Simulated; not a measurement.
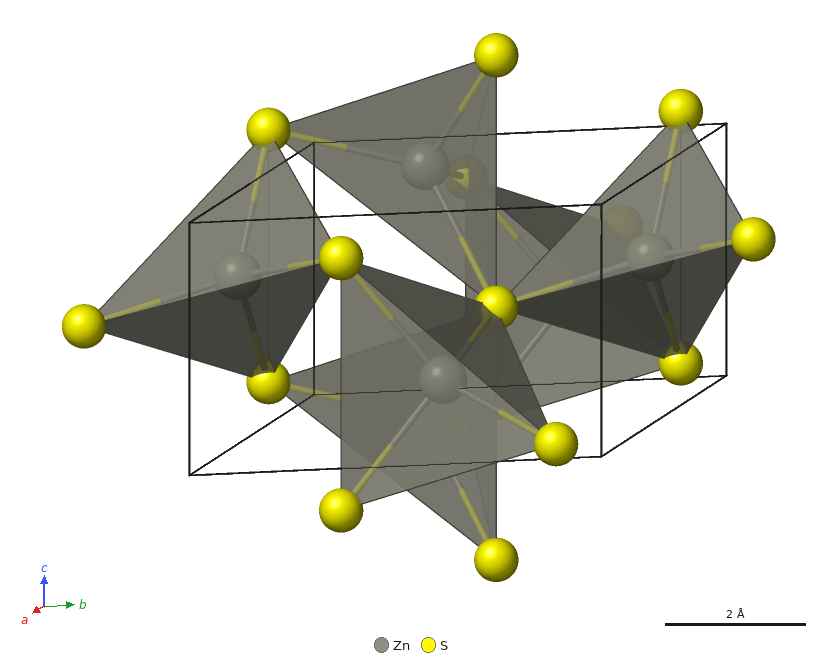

Polyhedral drawing of the structure, looking slightly off an axis. One conventional unit cell is framed, with atoms on its boundary repeated. Some atoms of the next cells are drawn as well.

ZnS, space group P3_221 (No. 154), a = 6.077 Å, b = 6.077 Å, c = 3.700 Å, α = 90.00°, β = 90.00°, γ = 120.00°. The initial geometry was a structure type filled with these elements by a generator (whether the compound takes this form wasn't checked). Earlier steps of the study may have refined or changed the cell and positions. A calculation with the program used it as input.

This one geometry was computed with an electronic-structure code (DFT, plane waves, PAW) at four levels of theory: HSE06, PBEsol, PBE and r2SCAN.

Question: Which level gives the highest pressure at this volume, and what does that say about its equilibrium volume?

Answer: Highest: PBE (0.0 GPa), which points to the largest equilibrium volume. Lowest, with the smallest volume: PBEsol (-3.6 GPa). Levels within 0.5 GPa of each other can't be told apart.

Question: How does the band gap change with the level of theory?

Answer: PBEsol: a gap of 1.77 eV, indirect; PBE: a gap of 1.88 eV, indirect; r2SCAN: a gap of 2.46 eV, indirect; HSE06: a gap of 3.10 eV, direct.

Question: Collect the results in a table.

Answer:
| level | cutoff (eV) | k-mesh of the run's cell | gap (eV) | pressure (GPa) |
| --- | --- | --- | --- | --- |
| HSE06 | 420 | 3×3×6 | 3.10 | -0.9 |
| PBEsol | 420 | 6×6×8 | 1.77 | -3.6 |
| PBE | 420 | 6×6×8 | 1.88 | 0.0 |
| r2SCAN | 500 | 6×6×8 | 2.46 | -2.1 |

Gaps are taken on the k-mesh, the band path or extra points of each run.

Wall times with 6 atoms in the input: PBE single point, 3.1 min; PBEsol single point, 3.2 min; r2SCAN single point, 4.4 min; HSE06 single point, 16 min. They ran on one thread of Arm Neoverse V1. Launch command: `dft run input.yaml --threads 1 --pin off --max-ram 2560MiB --backend cpu --events-out ev --progress --plain --runs-dir out`. Each time covers all that its run computed. The hosts were shared, so the times are rough. The program was a development build.
